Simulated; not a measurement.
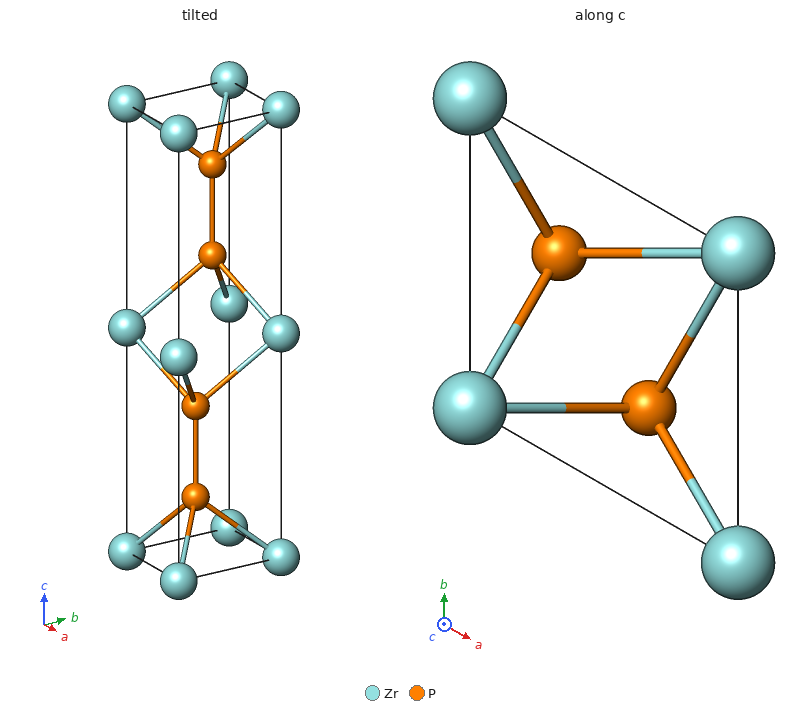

A ball-and-stick rendering, viewed slightly off an axis and along the c axis. The conventional unit cell is outlined; an atom on or near a face, edge or corner is repeated at each equivalent position. Cell: a = 3.66 Å, b = 3.66 Å, c = 10.65 Å, α = 90.00°, β = 90.00°, γ = 120.00°.

Origin of the cell: a structure type filled with these elements by a generator (whether the compound takes this form wasn't checked). Earlier steps of the study may have refined or changed the cell and positions. It was run through an electronic-structure code as a DFT input.

Describe the arrangement of the atoms.

Answer. Its composition is ZrP2. Space group P6_3/mmc (No. 194), lattice primitive hexagonal. Content of the cell: 2 Zr, 4 P (Z = 2). Each Zr is bonded to six P in an octahedral arrangement at about 2.6 Å. P bonds to three Zr and one P (about 2.6 Å to Zr, 2.2 Å to P). Some metal-metal contacts may not be counted. The bonds build a three-dimensional framework.

Theory: DFT PBE, scalar-relativistic, plane waves, PAW. Numerical settings: E_cut = 420 eV, k-point mesh 12×12×4, Gaussian smearing of 0.1 eV, no spin polarisation.

Metal or not?

Answer. No gap: in this calculation bands cross the Fermi level.

How charged are the atoms, by the Bader scheme?

Answer. Zr +1.63 e; P -0.82 e.

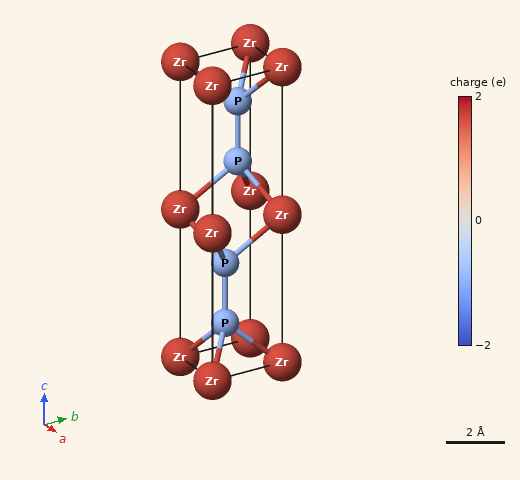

The atoms coloured by those charges. The run's cell of 6 atoms is drawn.

Has the structure come to rest?

Answer. Yes. All forces vanish to within 0.01 eV/Å. The pressure is 0.0 GPa, close to zero.

Cost: the PBE single point behind this (6 atoms in its input) took 77 s (wall time) on one thread of Arm Neoverse V2, with a peak memory of 0.58 GiB. Command: `dft run input.yaml --threads 1 --pin off --max-ram 2560MiB --backend cpu --events-out ev --progress --plain --runs-dir out`. The host was shared, so the time is rough. The program was a development build.
